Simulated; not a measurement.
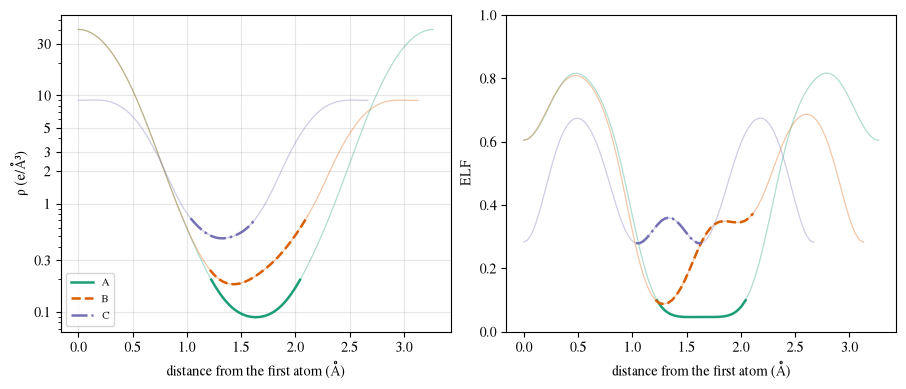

*YbIr2. Valence pseudo-density and ELF along straight lines between neighbouring atoms. Thin, pale parts lie inside the atomic spheres.*

Space group Fd-3m; a generated structure, not necessarily the stable one; built by placing these elements on a known structure type; computed without spin polarisation; no Hubbard U on the f states and no spin–orbit coupling.

Method: DFT PBE, scalar-relativistic, plane waves, PAW.

The density is the valence pseudo-density of a PAW calculation; it isn't the true density close to the nuclei.

Input

```
crystal:
  lattice:
    - [0.0, 3.74740656, 3.74740656]
    - [3.74740656, 0.0, 3.74740656]
    - [3.74740656, 3.74740656, 0.0]
  atoms:
    - { symbol: Yb, position: [0.75, 0.75, 0.75] }
    - { symbol: Yb, position: [0.5, 0.5, 0.5] }
    - { symbol: Ir, position: [0.125, 0.125, 0.125] }
    - { symbol: Ir, position: [0.625, 0.125, 0.125] }
    - { symbol: Ir, position: [0.125, 0.625, 0.125] }
    - { symbol: Ir, position: [0.125, 0.125, 0.625] }
basis:
  ecutwfc: 420
kpoints:
  mp_grid: { grid: [8, 8, 8] }
hamiltonian:
  xc: pbe
scf:
  occupations: { method: gaussian, width: 0.05 }
output:
  forces: true
  stress: true
  eigenvalues: true
  write_density: true
  write_potential: true
  elf: true
  volumetric_format: npy
relax:
  adjacent_minimum: "off"
  f_tol: 0.005
  max_steps: 80
  cell: { stress_tol: 0.05 }
```

Command:

```sh
dft run input.yaml --threads 8 --pin off --max-ram 14336MiB --backend cpu --events-out ev --progress --plain --runs-dir out
```

Below, planes, directions and counts refer to the conventional cell (a = 7.55 Å, b = 7.55 Å, c = 7.55 Å, α = 90.00°, β = 90.00°, γ = 90.00°).

The fields are those of the relaxed geometry.

### Which curve belongs to which contact (Ir–Ir, Yb–Ir and Yb–Yb)? The first atom named is at distance zero.

Curve A: Yb–Yb (3.27 Å): ρ at the midpoint is about 0.09 e/Å³; the ELF is about 0.05 at the midpoint; no shared electron pair shows on this line. Curve B: Yb–Ir (3.13 Å): ρ at the midpoint is about 0.2 e/Å³; the ELF is about 0.25 at the midpoint: no shared electron pair shows on this line. Curve C: Ir–Ir (2.67 Å): ρ at the midpoint is about 0.48 e/Å³; the ELF is about 0.35 at the midpoint.

Time and hardware: the PBE cell relaxation behind this (6 atoms in its input) took 11 s (wall time) on 8 threads of Arm Neoverse V2, with a peak memory of 0.74 GiB. The host was shared, so the time is rough. The program was a development build.
